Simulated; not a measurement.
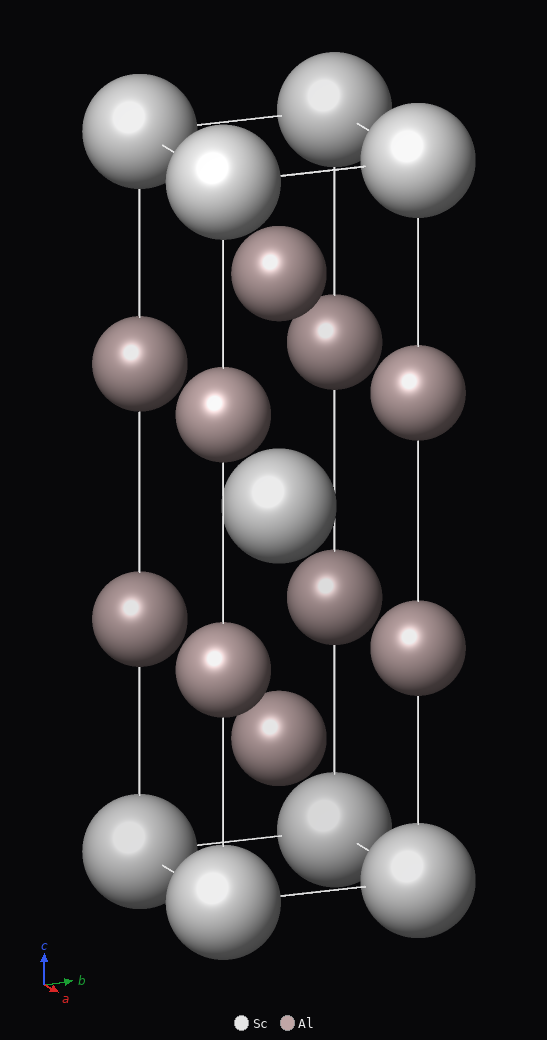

Structure drawing (spheres-only), viewed slightly off an axis. The lines enclose the drawn cell (a repeat of the simulation cell); boundary atoms appear with their images. Cell: a = 3.16 Å, b = 3.16 Å, c = 11.13 Å, α = 90.00°, β = 90.00°, γ = 90.03°.

It goes back to a random cell made by a generator, so it need not be a real form of the compound. Earlier steps of the study may have refined or changed the cell and positions. It was the input of a calculation with the program.

> Describe the crystal.

Its composition is ScAl₂. Within 0.01 Å the space group is I4/mmm (No. 139), body-centred tetragonal. Counting shared atoms by their share gives 2 Sc, 4 Al, or 6 atoms.

Setup: DFT PBE, scalar-relativistic, plane waves, PAW; plane-wave cutoff 420 eV, k-points about 0.13 Å⁻¹ apart, Gaussian smearing of 0.1 eV, no spin polarisation.

> What does the calculation say: metal or gapped?

A metal: bands cross the Fermi level.

> State the Bader charges by element.

Sc +1.09 e; Al -0.54 e.

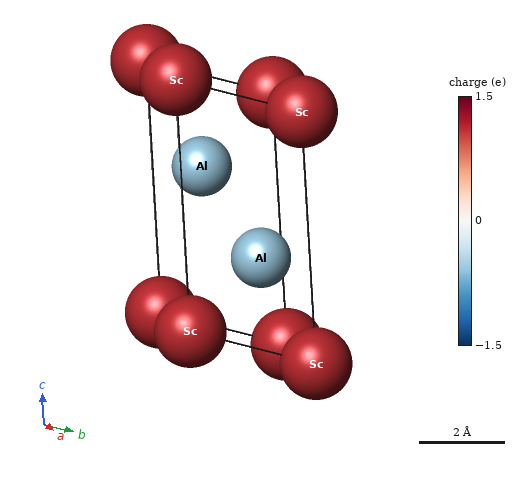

The atoms coloured by those charges. The run's cell of 3 atoms is drawn in a reduced setting, so axes and origin can differ from the first picture.

> Can this geometry be taken as optimised?

Yes. All forces vanish to within 0.01 eV/Å. The pressure is 0.0 GPa, close to zero.

Time and hardware: the PBE single point behind this (3 atoms in its input) needed 46 s on one thread of Intel Xeon 6975P-C (Granite Rapids), with a peak memory of 0.99 GiB. Command: `dft run input.yaml --threads 1 --pin off --max-ram 2560MiB --backend cpu --events-out ev --progress --plain --runs-dir out`. The host was shared, so the time is rough. The program was a development build.
